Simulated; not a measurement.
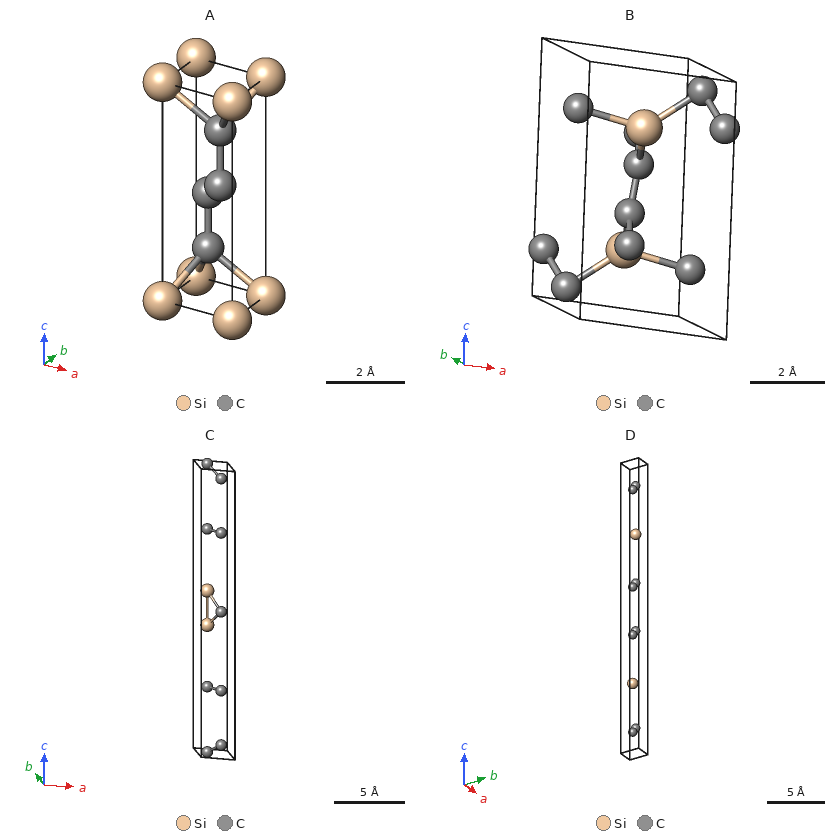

Four structures of SiC$_{4}$, each relaxed to rest (conventional cells in solid outline, small ones repeated, each panel with its own scale). Method: DFT PBE, scalar-relativistic, plane waves, PAW, without spin polarisation.

What are the structures shown?

A: 5 atoms a cell on a primitive hexagonal lattice, P-3m1; B: 10 atoms a cell on a primitive triclinic lattice, P-1; C: 10 atoms a cell on a primitive hexagonal lattice, P-6m2; D: 10 atoms a cell on a primitive hexagonal lattice, P6_3/mmc.

Which of these is lowest in energy, and how far above it do the others lie?

D, then B (+394 meV/atom), A (+552 meV/atom) and C (+1003 meV/atom), energies at zero smearing.

Collect the results in a table.

| panel | structure | E − E(lowest) (meV/atom) | volume (Å³/atom) | gap (eV) |
| --- | --- | --- | --- | --- |
| D | P6_3/mmc | 0 | 14.1 | metal |
| B | P-1 | 394 | 11.4 | 0.35 |
| A | P-3m1 | 552 | 7.4 | metal |
| C | P-6m2 | 1003 | 12.1 | metal |

Some of these may be structure types tried for this composition rather than known phases, and the most stable form need not be among them. Gaps are taken on the k-mesh, the band path or extra points of each run.

Wall time of the runs: PBE single point (10 atoms), 2.1 min; PBE cell relaxation (3 runs, 5 to 10 atoms), 38 s to 6.4 min each. They ran on one thread of Arm Neoverse V1 or Intel Xeon at 2.7 GHz. The times give a sense of scale, and aren't a controlled comparison. The hosts were shared with other jobs. The program was a development build.
